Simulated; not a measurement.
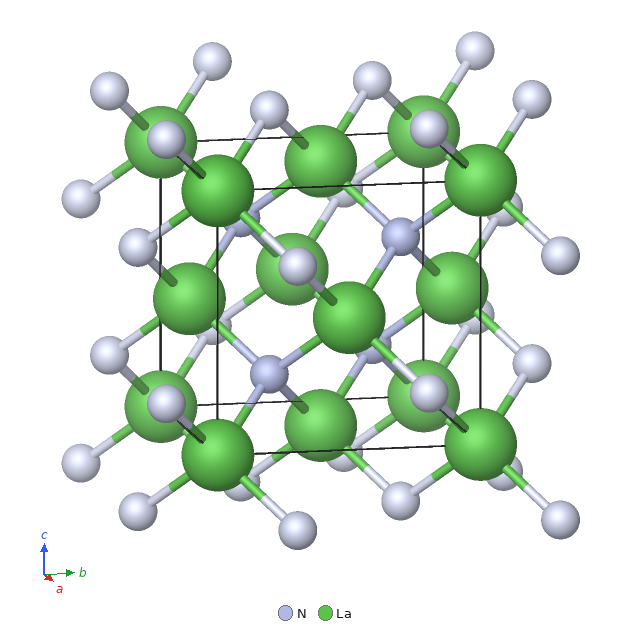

Ball-and-stick representation of a periodic structure, projected slightly off an axis. The frame is the drawn cell (a repeat of the simulation cell); atoms at its boundary are shown with their periodic copies. The first bonded neighbours in the surrounding cells are also shown, in fainter colours.

LaN, a = 5.578 Å, b = 5.605 Å, c = 5.605 Å, α = 90.00°, β = 90.00°, γ = 90.00°. Strictly the space group is I-4m2 (No. 119, within 0.01 Å). It is a distorted form of a face-centred cubic structure, space group F-43m (No. 216) within 0.25 Å: zinc blende (sphalerite type). Its origin is a structure type filled with these elements by a generator (whether the compound takes this form wasn't checked). The cell was then strained or its atoms displaced on purpose. It was run through an electronic-structure code as a DFT input.

This one geometry was computed with an electronic-structure code (DFT, plane waves, PAW) at three levels of theory: r2SCAN, HSE06 and PBE. It was relaxed with r2SCAN and then strained.

Question: How does the band gap change with the level of theory?

Answer: PBE: a gap of 1.17 eV, indirect; r2SCAN: a gap of 1.51 eV, indirect; HSE06: a gap of 2.17 eV, indirect.

Question: Collect the results in a table.

Answer:
| level | cutoff (eV) | k-mesh of the run's cell | gap (eV) | pressure (GPa) |
| --- | --- | --- | --- | --- |
| r2SCAN | 500 | 8×8×8 | 1.51 | 0.4 |
| HSE06 | 420 | 6×6×6 | 2.17 | -0.2 |
| PBE | 420 | 8×8×8 | 1.17 | 0.8 |

Gaps are taken on the k-mesh, the band path or extra points of each run.

Wall times with 2 atoms in the input: PBE single point, 4.4 s; r2SCAN single point, 8.8 s; HSE06 single point, 3.4 min. They ran on 4 threads (processor not recorded). Launch command: `dft run input.yaml --threads 4 --pin off --max-ram 3686MiB --backend cpu --events-out ev --progress --plain --runs-dir out`. The times give a sense of scale, and aren't a controlled comparison. The program was a development build.
